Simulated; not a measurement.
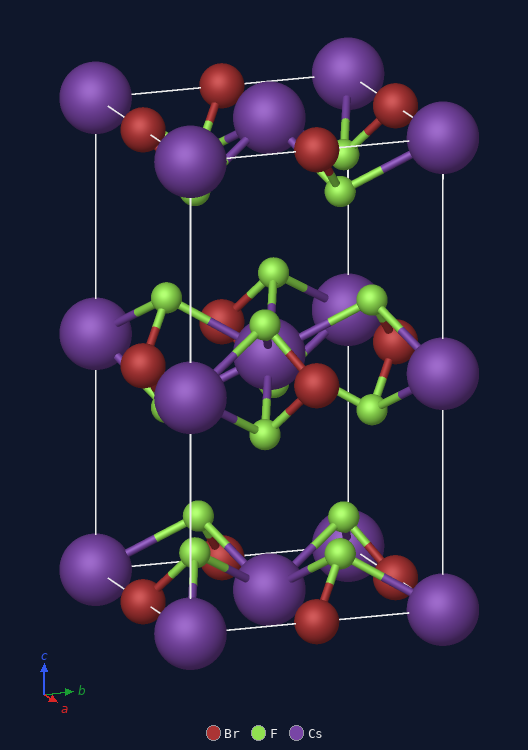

Shown here is a ball-and-stick view of the crystal, taken slightly off an axis. The frame is the conventional unit cell; atoms at its boundary are shown with their periodic copies. Cell: a = 6.35 Å, b = 6.35 Å, c = 11.50 Å, α = 90.00°, β = 90.00°, γ = 90.00°.

About the cell: it is a generated cell, made by putting these elements into a known structure type (the compound may or may not exist in this form), and it is unrelaxed. It went into a calculation with the program.

Q: Describe the crystal.

A: The structure is one of CsBrF4. The symmetry is that of I4/mcm (No. 140), on a body-centred tetragonal lattice. The cell has 24 atoms, namely 4 Cs, 4 Br, 16 F. Taking every contact within bonding distance, one finds Cs 8, Br 4 and F 3.

Results below were computed with an electronic-structure code, DFT, PAW plane waves, r2SCAN; the settings were plane waves up to 500 eV, k-points about 0.23 Å⁻¹ apart, Fermi-Dirac smearing of 0.1 eV, no spin polarisation.

Q: Is the electronic structure metallic or gapped?

A: An insulator at this level, with a gap of 4.54 eV on the k-mesh.

Q: How are the electrons shared out in a Bader analysis?

A: Cs +0.92 e; Br +1.47 e; F -0.60 e.

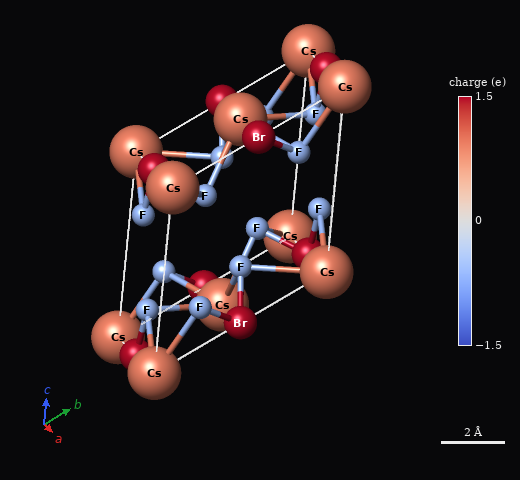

The atoms coloured by those charges. The run's cell of 12 atoms is drawn, so axes and origin can differ from the first picture.

Q: Has the structure come to rest?

A: No. The largest force is 0.48 eV/Å, on F. The pressure is 10.2 GPa, so the cell would expand. The stress isn't hydrostatic: its largest component is 13.8 GPa in size.

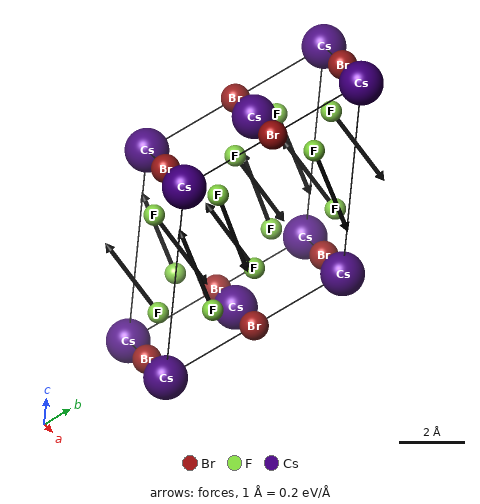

The forces as arrows. The run's cell of 12 atoms is drawn, so axes and origin can differ from the first picture.

Run time: the run behind this (12 atoms in its input) took 1.9 min of wall time on one thread (processor not recorded). The program was a development build.
